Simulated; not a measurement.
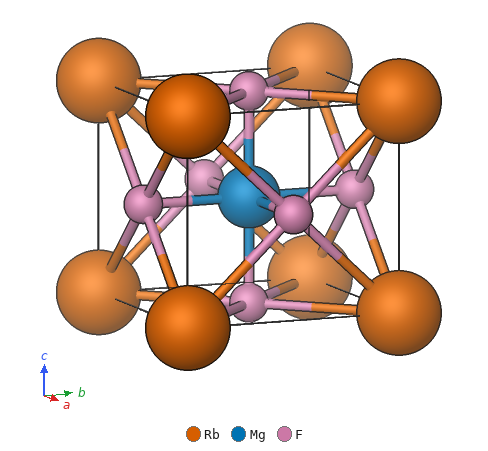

The figure gives a ball-and-stick picture of the atoms, viewed slightly off an axis. The lines enclose the conventional unit cell; boundary atoms appear with their images.

RbMgF₃, space group P4/mmm (No. 123), a = 4.222 Å, b = 4.222 Å, c = 3.958 Å, α = 90.00°, β = 90.00°, γ = 90.00°. Origin of the cell: a structure type filled with these elements by a generator (whether the compound takes this form wasn't checked). The cell was then strained or its atoms displaced on purpose. It was run through an electronic-structure code as a DFT input.

This one geometry was computed with an electronic-structure code (DFT, plane waves, PAW) at three levels of theory: PBE, HSE06 and r2SCAN. It was relaxed with r2SCAN and then strained.

### Which level gives the highest pressure at this volume, and what does that say about its equilibrium volume?

Highest: PBE (0.3 GPa), which points to the largest equilibrium volume. Lowest, with the smallest volume: r2SCAN (-3.2 GPa). Levels within 0.5 GPa of each other can't be told apart.

### How does the band gap change with the level of theory?

PBE: a gap of 6.90 eV, indirect; r2SCAN: a gap of 7.84 eV, indirect; HSE06: a gap of 9.13 eV, indirect.

### Collect the results in a table.

| level | cutoff (eV) | k-mesh of the run's cell | gap (eV) | pressure (GPa) |
| --- | --- | --- | --- | --- |
| PBE | 420 | 6×6×6 | 6.90 | 0.3 |
| HSE06 | 420 | 4×4×4 | 9.13 | -2.0 |
| r2SCAN | 500 | 6×6×6 | 7.84 | -3.2 |

Gaps are taken on the k-mesh or band path of each run.

Wall time of the runs with 5 atoms in the input: PBE single point, 0.81 s; r2SCAN single point, 1.6 s; HSE06 single point, 12 s. They ran on 4 threads of Intel Xeon 6975P-C (Granite Rapids). Launch command: `dft run input.yaml --threads 4 --pin off --max-ram 4608MiB --backend cpu --events-out ev --progress --plain --runs-dir out`. This isn't a like-for-like benchmark. The hosts were shared, and the program was a development build.
